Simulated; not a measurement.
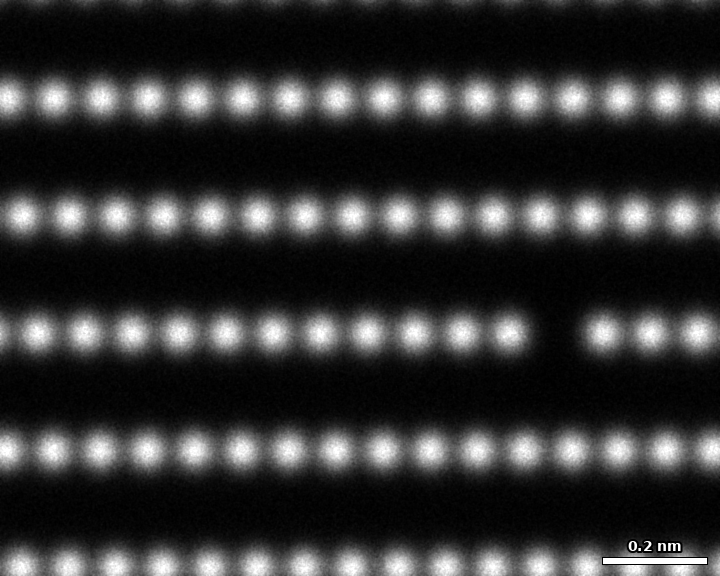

Z-contrast image of Zn (R-3m, No. 166) along [101]. The image is simulated as a sum over atoms of Z^1.7, blurred by a 0.58 Å probe (no channelling). The probe carries 15 % of its weight in a tail 2.5 times as wide. Shot noise was added.

The sample is 1 repeat (7.2 Å) thick. One point defect was put into the perfect crystal, without relaxing the atoms around it. Brightness is counted from the darkest point of the image. Host structure: the geometry relaxed with the program, DFT PBE, scalar-relativistic, plane waves, PAW; the starting structure was generated, so it need not be a known form of this composition.

Where is the defect (in Å from the left and the top edge), and what does its contrast suggest?

Answer. At about 11 Å from the left and 6 Å from the top. The column has all but vanished there, which points to a vacancy or a much lighter atom. The column holds 1 atom (Zn) through the sample, and one Zn atom is missing, so its peak vanishes.

Cost: the PBE cell relaxation behind this needed 2.5 min of wall time on one thread (processor not recorded). The program was a development build.
